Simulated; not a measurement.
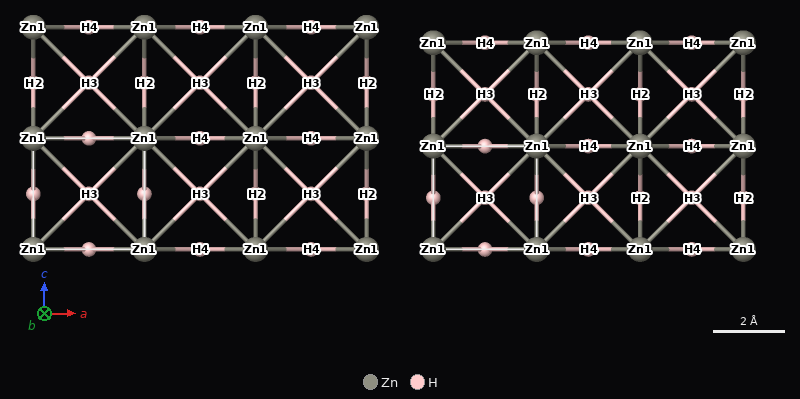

Two geometries of solid ZnH₃ (built on the Cu3Au (L1_2)_221 type) (coarse preliminary run), drawn at one scale. One is the start of a relaxation, the other its converged end. Style: ball-and-stick. Shown: the cell of the calculation, repeated 3 × 1 × 2 with one cell outlined, along the b axis.

Theory: DFT PBE, scalar-relativistic, plane waves, PAW. (plane-wave cutoff 420 eV; k-point mesh 6 × 6 × 6; occupations gaussian; smearing width 0.1 eV; no spin polarisation; cell and atoms relaxed; force threshold 0.04 eV/Å; at most 70 steps)

Which geometry has the lower energy?

Answer. The right one is the relaxed one. Case: Cu3Au (L1_2) type (Pm-3m, No. 221). The energy falls by 0.298 eV per cell of the calculation in 3 accepted moves (4 points after the start). All forces vanish by symmetry, so only the cell relaxes. The pressure goes from −12.90 to −0.09 GPa. The SCF was repeated once at an unchanged geometry on a basis and grid sized afresh for the cell, which shifted the energy by 6.5 meV per cell of the calculation at most. The atoms keep their places relative to the cell (all moves are under 0.005 Å). Cell: a = b = c 3.160 → 2.939 Å (−7.0 %). Volume −19.5 %. Near-neighbour distances that change, for instance: Zn1–H2 2.234 → 2.078 Å. The space group stays Pm-3m (No. 221).

Limits of the set-up: without a dispersion correction the spacing of layers or molecules that only dispersion holds together is unreliable.

The PBE cell relaxation behind this (4 atoms in its input) took 2 s of wall time on one thread of Intel Xeon 6975P-C (Granite Rapids), with a peak memory of 0.3 GiB. The command was `dft run input.yaml --threads 1 --pin off --max-ram 2560MiB --backend cpu --events-out ev --progress --plain --runs-dir out`. The host was shared with other jobs. The program was a development build.
